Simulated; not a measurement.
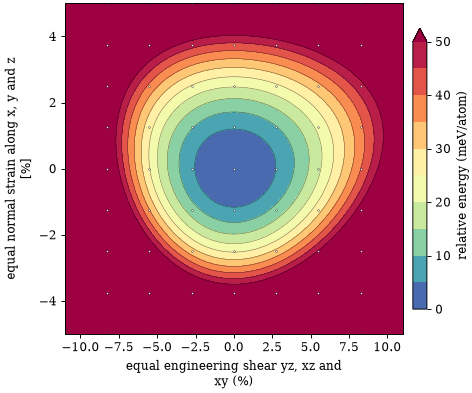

YbAg (Pm-3m, No. 221; 2 atoms in the cell). The energy is mapped over two homogeneous strains (x, y and z along the cube axes). Coordinates scanned: (1) equal engineering shear yz, xz and xy; (2) equal normal strain along x, y and z. Nothing is relaxed (symmetry fixes all fractional coordinates). The grid has 9 × 9 points. Points are written as (first, second). All energies are given in meV/atom relative to the lowest grid point. Level of theory: DFT PBEsol, scalar-relativistic, plane waves, PAW. Settings: cutoff 420 eV, k-mesh 12×12×12, gaussian smearing 0.15 eV, no spin polarisation.

Drawn: filled contours, dots at the grid points, one colour for all values above the top of the scale. Between grid points the surface is interpolated.

### Where is the minimum, and how stiff is the crystal against these two strains (in GPa)?

The interpolated minimum is at 0.0 % and 0.0 %. Divided by the cell volume of 45.8 Å³, the second derivatives of the energy there are about 100 GPa along the first strain and 500 GPa along the second, with a cross term of about 0 GPa (clamped ions). Round the minimum the two coordinates are nearly uncoupled.

Time and hardware: the run behind this (2 atoms in its input) took 8.7 min (wall time) on 2 threads of Arm Neoverse V1. Command: `dft run input.yaml --threads 2 --pin off --max-ram 5120MiB --backend cpu --events-out ev --progress --plain --runs-dir out`. The host was shared with other jobs. The program was a development build.
